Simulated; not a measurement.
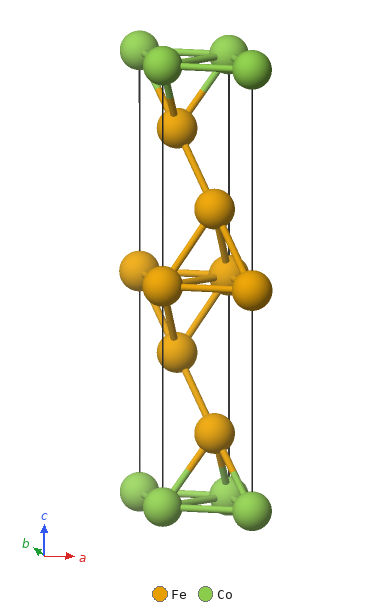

A ball-and-stick rendering, viewed slightly off an axis. The conventional unit cell is outlined; an atom on or near a face, edge or corner is repeated at each equivalent position. Cell: a = 2.57 Å, b = 2.57 Å, c = 12.41 Å, α = 90.00°, β = 90.00°, γ = 120.00°.

The starting point was a structure type filled with these elements by a generator (whether the compound takes this form wasn't checked). Earlier steps of the study may have refined or changed the cell and positions. It was the input of a calculation with the program.

Q: Explain the picture.

A: Composition: Fe$_{5}$Co. Space group P-3m1 (No. 164), lattice primitive hexagonal. Counting shared atoms by their share gives 5 Fe, 1 Co, or 6 atoms. Each Co atom is coordinated by six Fe and six Co in a cuboctahedral arrangement (about 2.5 Å to Fe, 2.6 Å to Co). Fe takes three kinds of site: 2d with twelve Fe in a cuboctahedral arrangement at about 2.6 Å; 1b with twelve Fe in a cuboctahedral arrangement at about 2.6 Å; 2d with nine Fe and three Co in a cuboctahedral arrangement (about 2.6 Å to Fe, 2.5 Å to Co). The bonds build a three-dimensional framework.

All computed values are from DFT PBE, scalar-relativistic, plane waves, PAW. Settings: plane waves up to 420 eV, k-grid 18×18×4, Gaussian smearing of 0.1 eV, collinear spins.

Q: Which atoms carry magnetic moments in this run, and how do they order?

A: The state reached is ferromagnetic. Sizes: Fe 2.6 μB and Co 1.7 μB; net moment 14.5 μB in the run's cell of 6 atoms.

Q: What is the band gap, if any?

A: No gap: in this calculation bands cross the Fermi level.

Q: Predict the Bader charges.

A: Fe 0.00 to +0.06 e; Co -0.12 e.

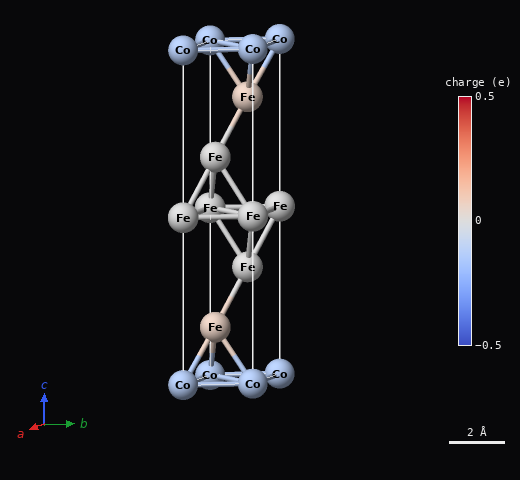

The atoms coloured by those charges. The run's cell of 6 atoms is drawn.

Q: Are forces and stress small enough to call this relaxed?

A: Yes. All forces vanish to within 0.01 eV/Å. The pressure is 0.0 GPa, close to zero.

Timing: the PBE single point behind this (6 atoms in its input) needed 5.7 min of wall time on 4 threads of AMD EPYC (Zen 3), with a peak memory of 4.1 GiB. Command: `dft run input.yaml --threads 4 --pin off --max-ram 8192MiB --backend cpu --events-out ev --progress --plain --runs-dir out`. The host was shared, so the time is rough. The program was a development build.
